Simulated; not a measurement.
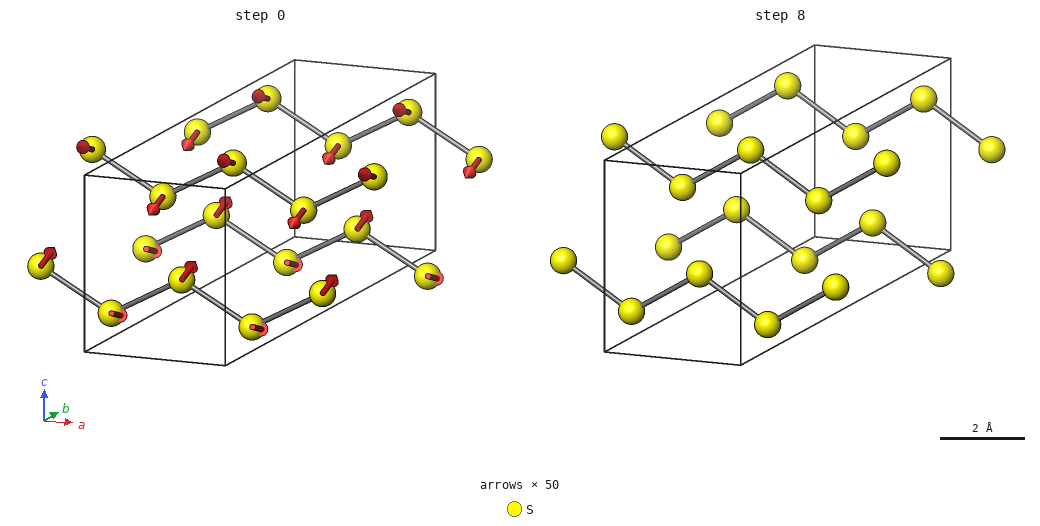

The structure of crystalline S (built on the black phosphorus_64 type) before (left) and after (right) a relaxation, at one scale. The red arrows give the displacements (the part carried along by the change of the cell is left out), magnified 50 times.

Style: ball-and-stick. Shown: the conventional cell (2 times the calculation's cell), slightly off an axis. Lengths and directions refer to the drawn axes.

Case: black phosphorus type (Cmce, No. 64).

These are results of DFT r2SCAN, scalar-relativistic, plane waves, PAW, not measurements.

Input file:
```yaml
crystal:
  lattice:
    - [1.840819708, -6.5210477536, 0.0]
    - [1.840819708, 6.5210477536, 0.0]
    - [0.0, 0.0, 4.3810377823]
  atoms:
    - { symbol: S, position: [0.1272064335, 0.8727935665, 0.8636556174] }
    - { symbol: S, position: [0.6272064335, 0.3727935665, 0.6363443826] }
    - { symbol: S, position: [0.8727935665, 0.1272064335, 0.1363443826] }
    - { symbol: S, position: [0.3727935665, 0.6272064335, 0.3636556174] }
basis:
  ecutwfc: 500
kpoints:
  mp_grid: { grid: [14, 14, 10] }
hamiltonian:
  xc: r2scan
scf:
  occupations: { method: gaussian, width: 0.1 }
output:
  forces: true
  stress: true
  eigenvalues: true
relax:
  adjacent_minimum: "off"
  f_tol: 0.01
  max_steps: 80
  cell: { stress_tol: 0.05 }
```

> What changed between the two?

The run was cut off at its time limit before the relaxation converged, so the last structure is only a point on the way. The energy falls by 19.8 meV per atom in 7 accepted moves (8 points after the start). Largest force component: 0.17 eV/Å at the start, 0.015 eV/Å at the end. The pressure goes from −0.11 to 0.02 GPa. The line search rejected the trial step at point 2 of the run, counted from 0. The largest moves relative to the cell, 0.018 Å, are those of S1, S2, S3 and S4. S3 goes along [0 1 −1]. The drawn cell changes as follows: a 3.682 → 3.558 Å (−3.4 %), b 13.042 → 13.046 Å (0.0 %), c 4.381 → 4.748 Å (+8.4 %); the volume changes by +4.8 %. Among the contacts that change: S1–S2 2.093 → 2.087 Å. Bond angles that change, for instance: S2–S1–S2 123.2° → 117.0°. The space group stays Cmce (No. 64).

Timing: the r2SCAN cell relaxation behind this (4 atoms in its input) was stopped at its time limit after 20 min of wall time on one thread (processor not recorded). The program was a development build.
